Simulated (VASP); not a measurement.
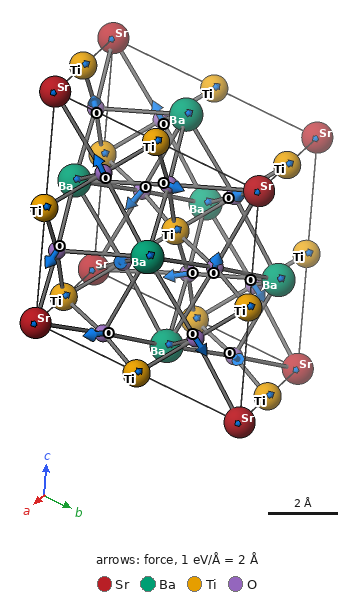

Starting geometry of crystalline Ba3SrTi4O12 (a generated structure, set up in I4mm) with the computed forces as blue arrows. A ball-and-stick model of the cell of the calculation, seen slightly off an axis.

The run lets cell and atoms move.

Method: VASP 6.6.1, Kohn-Sham DFT of a periodic cell, r2SCAN, VASP PAW PBE potentials, recommended.

The input:
```
SYSTEM = Ba3SrTi4O12
PREC     = Accurate       ! precision mode
ENCUT    = 600            ! plane-wave cutoff, eV
EDIFF    = 1E-6           ! SCF threshold, eV
ISMEAR   = 0              ! smearing method
SIGMA    = 0.03           ! smearing width, eV
LREAL    = .FALSE.        ! projectors in reciprocal space
LASPH    = .TRUE.         ! aspherical terms in the spheres
NELM     = 80             ! most SCF steps
ALGO     = Normal         ! electronic algorithm
ISIF     = 3              ! what is computed and relaxed
LWAVE    = .FALSE.        ! write WAVECAR
LCHARG   = .FALSE.        ! write CHGCAR
METAGGA  = R2SCAN         ! meta-GGA
LMIXTAU  = .TRUE.       
IBRION   = 2              ! ionic algorithm
NSW      = 90             ! ionic steps
EDIFFG   = -0.01          ! ionic threshold
KPAR     = 4
```

Command:
```bash
cat potpaw_PBE.64/Sr_sv/POTCAR potpaw_PBE.64/Ba_sv/POTCAR potpaw_PBE.64/Ti_sv/POTCAR potpaw_PBE.64/O/POTCAR > POTCAR
mpirun -np 4 vasp_std > vasp.out
```

### What follows when this structure is relaxed?

It isn't relaxed: the largest force vector, on O atoms, is 0.39 eV/Å. The final displacements follow the starting forces only in part (cosine between the two patterns 0.52). The largest move relative to the cell is that of the Sr atom, 0.056 Å along [0 −1 −1]. By element the largest moves are Sr 0.056 Å, O 0.049 Å, Ti 0.026 Å, Ba 0.004 Å. The volume changes by +3.5 %, with a = b = c 6.848 → 6.927 Å (+1.2 %), α 109.2° → 108.3°, β 109.6° → 110.1°, γ 109.6° → 110.1°. Among the contacts that change: O–Ti 2.098 → 2.206 Å, O–Sr 2.846 → 2.918 Å, Ba–O 2.846 → 2.909 Å, Ba–Ti 3.447 → 3.499 Å. Among the angles between lasting bonds that change: Sr–O–Ti 91.5° → 94.3°, Sr–O–Ba 176.9° → 174.4°, Ti–O–Ti 173.8° → 171.6°. The space group stays I4mm (No. 107). After 24 geometry steps the energy has fallen by 9.3 meV per atom. Largest force component: 0.34 eV/Å at the start, 0.0059 eV/Å at the end. The pressure goes from 5.43 to −0.01 GPa. It ran on 4 threads of Intel(R) Xeon(R) 6975P-C (Granite Rapids) (shared host).

The r2SCAN cell relaxation behind this (20 atoms in its input) took 2.5 h of wall time on 4 MPI ranks of Intel Xeon 6975P-C (Granite Rapids). The machine was shared with other jobs.
